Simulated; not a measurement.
```
CELL_PARAMETERS angstrom
3.44571 0.00000 0.00000
0.00000 3.44571 0.00000
0.00000 0.00000 3.44571
ATOMIC_POSITIONS crystal
Tb 0.00000 0.00000 0.00000
S 0.50000 0.50000 0.50000
```

Space group Pm-3m; started from the CsCl prototype, which need not be the ambient phase; the SCF solution may not be the lowest one; no Hubbard U on the f states and no spin–orbit coupling; spin-polarised.

All numbers below come from DFT PBE, scalar-relativistic, plane waves, PAW.

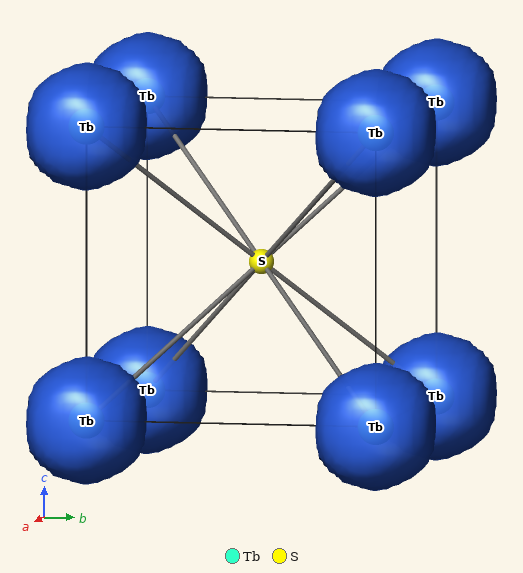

TbS. Isosurface of the spin density at +0.6 e/Å³ (blue), seen slightly off an axis. Sticks mark near contacts.

Q: Where is the spin, and how is it ordered?

A: The largest spin moments sit on Tb: +5.8 μB in one cell of 2 atoms: parallel main moments, as the calculation's own cell holds one site of this kind. The cell of the calculation (2 atoms) carries 6.0 μB of net spin moment.

Run time: the run behind this (2 atoms in its input, 3 SCF iterations) took 19 s on 2 threads of Arm Neoverse V1, with a peak memory of 0.55 GiB. The host was shared, so the time is rough. The program was a development build.
